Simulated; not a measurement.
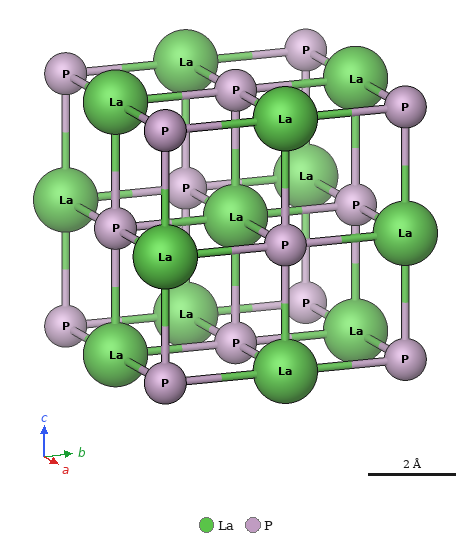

Figure 1. The input geometry (ball-and-stick view of the cell 4 times as large as that of the calculation, set on its symmetry axes, seen slightly off an axis). Near neighbours in the crystal (not all of them lie inside the picture): La has 6 P at 3.01 Å; P has 6 La at 3.01 Å.

LaP: density-of-states calculation

- system: LaP (2 atoms in the cell)
- method: DFT HSE06, scalar-relativistic, plane waves, PAW, no spin polarisation (unnamed code)

### The program's output
```
Warning: output.stress: scf.convergence.dr2_threshold = 1e-7 eV (the SCF's general default) is looser than the 2e-10 eV advised for a printed stress (1e-10 eV for each atom of the cell: 2). What an SCF threshold leaves in a stress goes as its square root, and in the free energy as the threshold itself, and one threshold admits the most on a small cell: of the crystals measured, under no hybrid functional and no lock of the moments, on runs that ended without the residual-converged pass, on stresses that held no estimate of that error, the worst erred by over 100 MPa in a component at 1e-7 eV an atom and by under 5 at 1e-10. Set scf.convergence.dr2_threshold to 2e-10 eV or tighter. The threshold is an SCF's pass mark: one that does not reach it within its budget of iterations ends unconverged, or closes short of it on a stop that the run arms, and scf.convergence.dr2_threshold's page says what that costs each kind of run
Warning: output.stress: scf.exx.energy_threshold = 1e-6 eV is looser than the 2e-8 eV advised for a stress under a hybrid functional (1e-8 eV for each atom of the cell: 2). Every SCF of the exchange loop can meet its threshold on dr2 while the loop round them stops early: no threshold on dr2 bounds what that leaves in the stress. Set scf.exx.energy_threshold to 2e-8 eV or tighter. The threshold is the loop's pass mark: a loop that does not reach it within its budget of cycles ends unconverged, and scf.exx.energy_threshold's page has the law
La: projections on atomic orbitals take those of the free atom [Kr 4d10] 4f0 5s2 5p6 5d1 6s2, of charge +0.00 (hamiltonian.pseudopotentials.projection_atoms); the dataset's partial waves leave at most 1.9e-5 of an orbital's norm unspanned inside its sphere
scf.n_extra_bands = 9 over 8 filled bands (N_el = 16.0): the run solves 17 bands
Engine: dft, aarch64-unknown-linux-gnu
Pseudopotentials: kind: paw
Pseudopotential: La, paw, valence charge 11, recommended cutoff 420 eV (normal), La.paw
Pseudopotential: P, paw, valence charge 5, recommended cutoff 420 eV (normal), P.paw
Functional definition: HSE06
  parameter a = 0.25
  parameter omega = 0.11/bohr
  exchange = pbe_x - a*pbe_x_sr(omega) + a*exact_x_sr(omega)
  correlation = pbe_c
Crystal: 2 atoms, lattice volume = 54.678 Å³
Basis set: ecut = 420 eV, 1067 PW (Γ), exchange–correlation on 60×60×60 points (8 copies of the dense FFT grid, shifted against one another)
Bands: 17, of which v1, the nominal top of the filled ones, is band 8 counted from 1 (7 counted from 0)
Symmetry: 48 space group operations
Space group: Fm-3m (ITA 225), of the structure as read, at distance tolerance 3.8e-5 Å
k-points: 16 of 216
Non-local potential: La, projectors of the file, l = 0: 3, l = 1: 2, l = 2: 2, l = 3: 3
Non-local potential: P, projectors of the file, l = 0: 2, l = 1: 2, l = 2: 2
PAW form: soft (Blöchl's): semilocal exchange-correlation on the pseudo side does not see the compensation charge
PAW frozen core: La, regenerated for the run's functional, and the local potential with it (the file was generated under x = pbe(κ = 0.804, μ = 0.2195149727645171), c = pbe(β = 0.06672455060314922))
PAW frozen core: P, regenerated for the run's functional, and the local potential with it (the file was generated under x = pbe(κ = 0.804, μ = 0.2195149727645171), c = pbe(β = 0.06672455060314922))
PAW one-centre angular grid: La, 590 points (default); XC on 64 Gauss nodes
PAW one-centre angular grid: P, 110 points (default); XC on 64 Gauss nodes
Initial density: superposition of atomic densities (neutral atoms: chi_scale 0, normalization atom), corrected by the library's trained network
Initial wavefunctions: pseudopotential atomic-orbital guess
Functional: x = pbe(κ = 0.804, μ = 0.2195149727645171), c = pbe(β = 0.06672455060314922), warm-up for x = pbe(κ = 0.804, μ = 0.2195149727645171) + 0.25 (exact − pbe) at short range (hse, ω = 0.20786987370883472 Å⁻¹), c = pbe(β = 0.06672455060314922); HSE06 as pw.x's `hse` composes it (authors' and Libxc's form: `xc: wpbeh`)
SCF iter   1: F=—  HF=-7008.947052 eV  |F-HF|=—  |Δ(HF+E_count)|=         —  Δρ=1.20e-3  dr2=1.26e-3  ethr=1.77e-3  ⟨swp⟩=5.3  Hψ=1194  notcnv=0
preconditioner: auto → none  [insulator: Δε(μ)=0.173 eV  Ē_g=11.496 eV  σ=0.050 eV  W_gap=0.99  n_scr=14 (ndim 8)  ℏωp=18.8 eV  f_vac=0.000  D(μ)=0.03/eV (n_scr^D=0)]
SCF iter   2: F=—  HF=-7008.947385 eV  |F-HF|=—  |Δ(HF+E_count)|=   3.34e-4  Δρ=6.25e-4  dr2=3.86e-4  ethr=7.86e-6  ⟨swp⟩=4.4  Hψ=844  notcnv=0  defer=1
iter 3 solved again at ethr=7.24e-8 eV; its pass at ethr=2.41e-6 eV (dr2=1.16e-5 eV) is discarded
SCF iter   3: F=—  HF=-7008.947294 eV  |F-HF|=—  |Δ(HF+E_count)|=   9.19e-5  Δρ=2.13e-4  dr2=1.27e-5  ethr=7.24e-8  ⟨swp⟩=4.6  Hψ=992  notcnv=0
SCF iter   4: F=—  HF=-7008.947308 eV  |F-HF|=—  |Δ(HF+E_count)|=   1.44e-5  Δρ=5.99e-5  dr2=1.13e-6  ethr=7.24e-8  ⟨swp⟩=3.2  Hψ=541  notcnv=0
SCF iter   5: F=-7008.947310 eV  HF=-7008.947310 eV  |F-HF|=2.38e-8  |Δ(HF+E_count)|=   2.02e-6  Δρ=1.47e-5  dr2=8.10e-8  ethr=7.05e-9  ⟨swp⟩=3.4  Hψ=479  notcnv=0
SCF 1 converged in 5 iterations: F = -7008.947310 eV  dr2 = 8.10e-8
  greatest PAW one-centre occupation: 0.972 electrons in one spin orbital (limit 2), on the La atom at site 0 (counted from 0), in its partial waves of l = 0
Initial density: handed on by an earlier stage of this run
Initial wavefunctions: those handed on with the density
Functional: x = pbe(κ = 0.804, μ = 0.2195149727645171) + 0.25 (exact − pbe) at short range (hse, ω = 0.20786987370883472 Å⁻¹), c = pbe(β = 0.06672455060314922); HSE06 as pw.x's `hse` composes it (authors' and Libxc's form: `xc: wpbeh`)
Exchange kernel: α = 0.2500, screened, ω = 0.2079 Å⁻¹, Wigner–Seitz truncation, v(0) = 1046.8198 eV·Å³, q-mesh 6×6×6, nearest image of the exchange supercell L = 25.56 Å, pair-density grid 15×15×15, without the augmentation charges, whose exchange is taken in its separable form by FFT convolution over the k-point mesh (sized by the pseudopotential files, 24×24×24 at the most), smooth part of the exact exchange by density-matrix convolution
Frozen-core exchange: fock
iter 1 solved again at ethr=1.88e-4 eV; its pass at ethr=1.00e-1 eV (dr2=3.01e-2 eV) is discarded
SCF iter   1: F=—  HF=-7014.214432 eV  |F-HF|=—  |Δ(HF+E_count)|=         —  Δρ=6.30e-3  dr2=5.47e-2  ethr=1.88e-4  ⟨swp⟩=6.9  Hψ=1657  notcnv=0
eigensolver tolerance schedule calibrated: the retry pair's looser diagonalisation under-reported the residual by θ = 0.40 (0.15/decade); ethr = c·dr2/N_el runs at the constant in force after the calibration composes with the one it found (an armed cap, an earlier calibration), c = 4.8e-2
preconditioner: auto → none  [insulator: Δε(μ)=0.112 eV  Ē_g=14.415 eV  σ=0.050 eV  W_gap=0.89  n_scr=14 (ndim 8)  ℏωp=18.8 eV  f_vac=0.000  D(μ)=0.18/eV (n_scr^D=0)]
SCF iter   2: F=—  HF=-7014.195280 eV  |F-HF|=—  |Δ(HF+E_count)|=   1.92e-2  Δρ=2.71e-3  dr2=6.72e-3  ethr=1.48e-4  ⟨swp⟩=4.9  Hψ=1008  notcnv=0
preconditioner: auto → Kerker (q_TF=auto, 2.223 Å⁻¹)  [metal: Δε(μ)=0.023 eV  Ē_g=14.178 eV  σ=0.050 eV  W_gap=0.26  n_scr=14 (ndim 8)  ℏωp=18.8 eV  f_vac=0.000  D(μ)=0.59/eV (n_scr^D=0)]
SCF iter   3: F=—  HF=-7014.202860 eV  |F-HF|=—  |Δ(HF+E_count)|=   7.58e-3  Δρ=1.60e-3  dr2=1.56e-3  ethr=1.79e-5  ⟨swp⟩=4.9  Hψ=886  notcnv=0
SCF iter   4: F=—  HF=-7014.202387 eV  |F-HF|=—  |Δ(HF+E_count)|=   4.73e-4  Δρ=9.50e-4  dr2=5.00e-4  ethr=4.46e-6  ⟨swp⟩=3.8  Hψ=691  notcnv=0
SCF iter   5: F=—  HF=-7014.202255 eV  |F-HF|=—  |Δ(HF+E_count)|=   1.32e-4  Δρ=1.30e-4  dr2=2.27e-4  ethr=1.30e-6  ⟨swp⟩=3.3  Hψ=579  notcnv=0
SCF iter   6: F=—  HF=-7014.203239 eV  |F-HF|=—  |Δ(HF+E_count)|=   9.84e-4  Δρ=5.36e-4  dr2=3.87e-4  ethr=2.30e-8  ⟨swp⟩=5.7  Hψ=1088  notcnv=0
SCF iter   7: F=—  HF=-7014.203125 eV  |F-HF|=—  |Δ(HF+E_count)|=   1.15e-4  Δρ=8.73e-5  dr2=1.75e-5  ethr=2.30e-8  ⟨swp⟩=5.7  Hψ=743  notcnv=0
SCF iter   8: F=—  HF=-7014.203157 eV  |F-HF|=—  |Δ(HF+E_count)|=   3.24e-5  Δρ=9.45e-5  dr2=1.28e-5  ethr=2.30e-8  ⟨swp⟩=5.1  Hψ=717  notcnv=0
SCF iter   9: F=-7014.203154 eV  HF=-7014.203154 eV  |F-HF|=4.47e-8  |Δ(HF+E_count)|=   3.37e-6  Δρ=1.23e-5  dr2=1.60e-6  ethr=2.30e-8  ⟨swp⟩=4.1  Hψ=503  notcnv=0
SCF 2 stopped early in 9 iterations: F = -7014.203154 eV  dr2 = 1.60e-6
  greatest PAW one-centre occupation: 0.976 electrons in one spin orbital (limit 2), on the La atom at site 0 (counted from 0), in its partial waves of l = 0
hybrid outer 1: dexx = +1.148e-2 eV, tail = 1.64e-5 eV
Exchange kernel: α = 0.2500, screened, ω = 0.2079 Å⁻¹, Wigner–Seitz truncation, v(0) = 1046.8198 eV·Å³, q-mesh 6×6×6, nearest image of the exchange supercell L = 25.56 Å, pair-density grid 15×15×15, without the augmentation charges, whose exchange is taken in its separable form by FFT convolution over the k-point mesh (sized by the pseudopotential files, 24×24×24 at the most), smooth part of the exact exchange by density-matrix convolution
Frozen-core exchange: fock
SCF iter   1: F=—  HF=-7014.202995 eV  |F-HF|=—  |Δ(HF+E_count)|=         —  Δρ=4.32e-5  dr2=1.76e-6  ethr=5.11e-7  ⟨swp⟩=6.0  Hψ=896  notcnv=0
preconditioner: auto → none  [insulator: Δε(μ)=0.085 eV  Ē_g=14.175 eV  σ=0.050 eV  W_gap=0.77  n_scr=14 (ndim 8)  ℏωp=18.8 eV  f_vac=0.000  D(μ)=0.31/eV (n_scr^D=0)]
SCF iter   2: F=—  HF=-7014.202995 eV  |F-HF|=—  |Δ(HF+E_count)|=   3.61e-7  Δρ=1.32e-5  dr2=1.62e-7  ethr=9.37e-9  ⟨swp⟩=3.2  Hψ=472  notcnv=0
SCF iter   3: F=—  HF=-7014.202995 eV  |F-HF|=—  |Δ(HF+E_count)|=   6.32e-7  Δρ=4.37e-6  dr2=1.69e-8  ethr=3.73e-10  ⟨swp⟩=5.1  Hψ=869  notcnv=0
SCF iter   4: F=-7014.202995 eV  HF=-7014.202995 eV  |F-HF|=9.48e-10  |Δ(HF+E_count)|=   2.98e-9  Δρ=1.19e-6  dr2=2.99e-9  ethr=7.12e-11  ⟨swp⟩=3.1  Hψ=500  notcnv=0  defer=2
SCF 3 converged in 4 iterations: F = -7014.202995 eV  dr2 = 2.99e-9
  Residual-converged pass: ⟨swp⟩=3.1  Hψ=521  notcnv=0  max |occ|·‖R‖ = 2.4e-6 eV (tolerance 2.4e-6 eV)  dr2=2.52e-9  dr2_onsite=1.33e-11  max |Δocc| = 5.8e-10
```

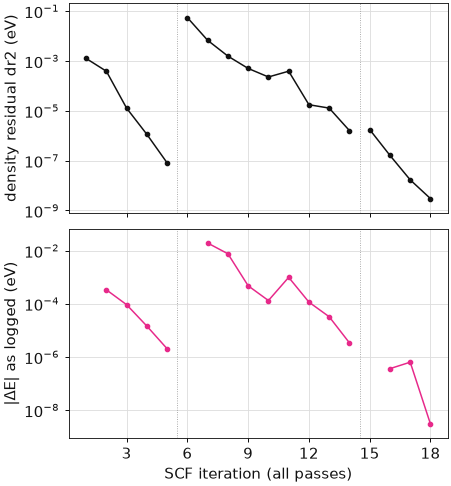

Figure 2. Convergence of the self-consistent field: density residual dr2 and size of the energy change against the SCF iteration. The run starts with a semilocal functional; after that each stretch between dotted lines is one SCF of the hybrid functional between two exact rebuilds of the exchange operator by the outer loop. Early passes are stopped at a loose threshold. The passes take 5, 9 and 4 iterations.

```
hybrid outer 2: dexx = +7.498e-7 eV, tail = 1.41e-8 eV, Δε = 3.38e-3 eV (about 1.05e-4 eV left of the loop's levels)
hybrid SCF converged: 2 outer / 13 inner (+5 warm-up), last move |dexx| = 7.50e-7 eV, tail = 1.41e-8 eV
Stability not checked: this state was not tested for a lower state beside it, because the functional holds exact exchange (a hybrid, or Hartree-Fock), whose exchange loop this test does not read (fock_operator; see scf.lower_state_search)
Free energy (F): -7014.202995 eV
Frozen-core exchange: fock
Harris-Foulkes:  -7014.202995 eV  (|F-HF|=9.48e-10)
Internal energy: -7014.202619 eV  (E = F + TS)
E sigma→0 (E₀):  -7014.202807 eV
Entropy (-TS):   -0.000376 eV (-0.188 meV/atom)
Fermi energy:    8.962026 eV
--- Per-component energies (eV) ---
  E_band       = -58.789533
  E_kinetic    = 261.295963
  E_local      = -387.505987  (includes V_loc(G=0)·N_el)
  E_nonlocal   = 127.653339
  E_hartree    = 119.510039
  E_xc         = -163.454231
  E_vxc        = -168.488138  (∫ρ·V_xc dr)
  E_exx        = -29.901026  (= α·E_x^exact, valence–valence)
  E_paw        = -5998.395478  (= ΣΔE_a)
  E_vpaw       = -70.962803  (= ΣTr[D̂ρ^β])
  E_aug_tail   = 0.000003  (compensation charges beyond the density's cutoff)
  E_ewald      = -943.159522
  E_core_change = -0.245714  (= ΣΔE_core)
  E_smearing   = -0.000376  (= −TS)
  E_closure    = -0.000003  (closes the sum)
  Σ components = -7014.202995   (vs F -7014.202995, Δ=0.00e0)
--- Forces (eV/Å), atoms counted from 1 ---
  atom   1  La     0.00000000    -0.00000000    -0.00000000
  atom   2  P     -0.00000000     0.00000000     0.00000000
  max |Σ_I F_I| component: 1.12e-29 eV/Å
--- Stress (GPa, compression-positive) ---
        0.986572      -0.000000      -0.000000
        0.000000       0.986572       0.000000
       -0.000000       0.000000       0.986572
  P = ⅓ Tr σ = 0.9866 GPa (9.866 kbar)
--- Band table (eV; the first three rows and the last of 16) ---
  k-point 0: bands = ["-25.5912", "-7.9664", "-7.9664", "-7.9664", "-1.6111", "8.9192", "8.9192", "8.9192", "11.0867", "11.0867", "11.0867", "11.9005", "11.9005", "13.4178", "13.6936", "14.3678", "14.3678"]
  k-point 1: bands = ["-25.5777", "-8.1838", "-7.9783", "-7.9783", "-1.2032", "7.6648", "8.1014", "8.1014", "11.3025", "11.5551", "11.5551", "12.9553", "12.9553", "13.8027", "14.3696", "14.3696", "14.3724"]
  k-point 2: bands = ["-25.5505", "-8.5698", "-8.0018", "-8.0018", "-0.3606", "5.9675", "7.1382", "7.1382", "11.9190", "12.6815", "12.6815", "13.9481", "13.9481", "14.1918", "14.3333", "14.3333", "14.3817"]
  k-point 15: bands = ["-25.5196", "-8.4400", "-8.2700", "-8.2327", "-0.8215", "7.1731", "7.4586", "7.6916", "10.8097", "13.1104", "13.8322", "13.9920", "14.0596", "14.0685", "14.2694", "14.7217", "14.8731"]
--- Löwdin populations: 2 sites ---
  site symbol       q [e]
     0     La     10.4686
     1      P      5.4975
  spilling = 0.002120 (of n_electrons = 16.000000)
--- Occupation matrices: 1 shell (Löwdin-built; ε = 2.00e-2, provisional) ---
  La0 f_4F: site group Oh (m-3m)
  La0 f_4F -      Tr n = 0.0675  λ = 0.001 0.006 0.006 0.006 0.016 0.016 0.016  [7× z3 0.14 (T1u 0.43) T1u(0.43)]
  Tr n, λ and their labels are of the run-group-symmetrised matrices; stabiliser: 96 of 96 elements of G0×{1,Θ} (closed), max defect 6.7e-17 at τ = 4.2e-3
```

### File populations.tsv
```
# site	symbol	l	j	q
# orbitals = lowdin
# n_electrons = 16.000000
# spilling = 0.002120
# projection_atom_La: [Kr 4d10] 4f0 5s2 5p6 5d1 6s2
0	La	0_5S	-	1.949353
0	La	0_6S	-	0.457555
0	La	1_5P	-	5.977479
0	La	2_5D	-	1.949286
0	La	3_4F	-	0.134927
1	P	0_3S	-	1.480407
1	P	1_3P	-	4.017076
```

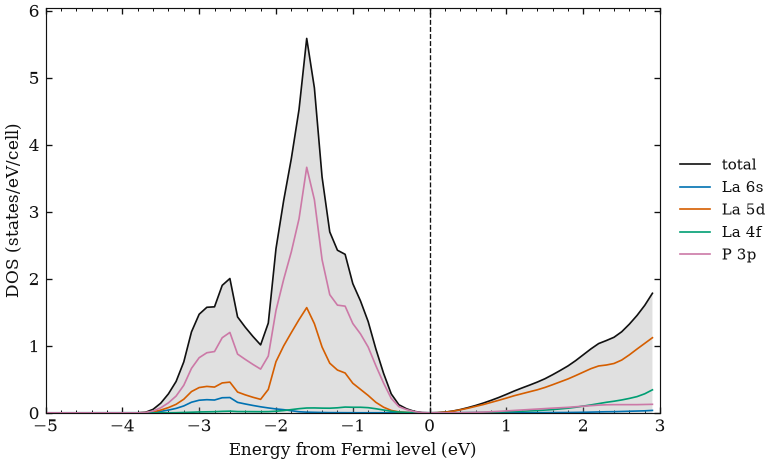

Figure 3. Density of states (projected on Löwdin-orthogonalised atomic shells), with energies from the Fermi level.

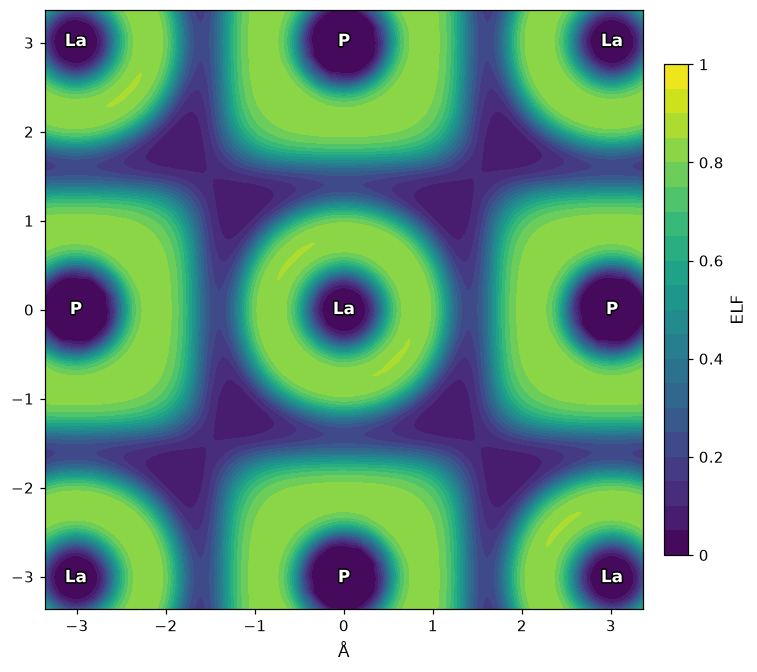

Figure 4. Electron localisation function on the (001) plane of the conventional cell. The section cuts through La and P sites. La–P (3.01 Å): the ELF peaks at about 0.85 in the valence shell of P, 0.9 Å from its nucleus, and drops to about 0.20 between the two atoms. The strong features right at La lie inside the PAW spheres (semicore, d or f shells) and say nothing about bonding. The plotted fields are those of the smooth pseudo-waves, so they aren't physical inside the PAW spheres.

This output came from the following input.

### The input
```yaml
crystal:
  lattice:
    - [0.0, 3.0124996987, 3.0124996987]
    - [3.0124996987, 0.0, 3.0124996987]
    - [3.0124996987, 3.0124996987, 0.0]
  atoms:
    - { symbol: La, position: [0.5, 0.5, 0.5] }
    - { symbol: P, position: [0.0, 0.0, 0.0] }
basis:
  ecutwfc: 420
  ecutrho_ratio: 4
kpoints:
  mp_grid: { grid: [6, 6, 6] }
hamiltonian:
  xc: hse06
scf:
  occupations: { method: gaussian, width: 0.05 }
  n_extra_bands: 9
output:
  forces: true
  stress: true
  eigenvalues: true
  populations: true
  hubbard: { sites: [{ species: La, l: f }] }
  dos: { projected: true, de: 0.02 }
  write_density: true
  write_potential: true
  elf: true
  volumetric_format: npy
```

Launch command:
```bash
dft run input.yaml --threads 4 --pin off --max-ram 6144MiB --backend cpu --events-out ev --progress --plain --runs-dir out
```

### Summary

| quantity | value |
| --- | --- |
| outcome | converged |
| space group (tolerance 0.01 Å) | Fm-3m (225) |
| electrons treated | 16 |
| free energy | −7014.2030 eV |
| Fermi energy | 8.962 eV |
| gap on the k-point mesh | 0.09 eV |
| pressure | 0.99 GPa |
| largest force (length of the vector) | under 0.001 eV/Å |
| hardware | 4 threads of Arm Neoverse N1, 24 GiB of memory available, shared host |
| wall time | 32 s (CPU time 1.7 min) |
| peak memory | 1.6 GiB |

The program warns: the exchange loop's threshold is looser than advised for the stress; the SCF threshold is looser than advised for the printed stress.
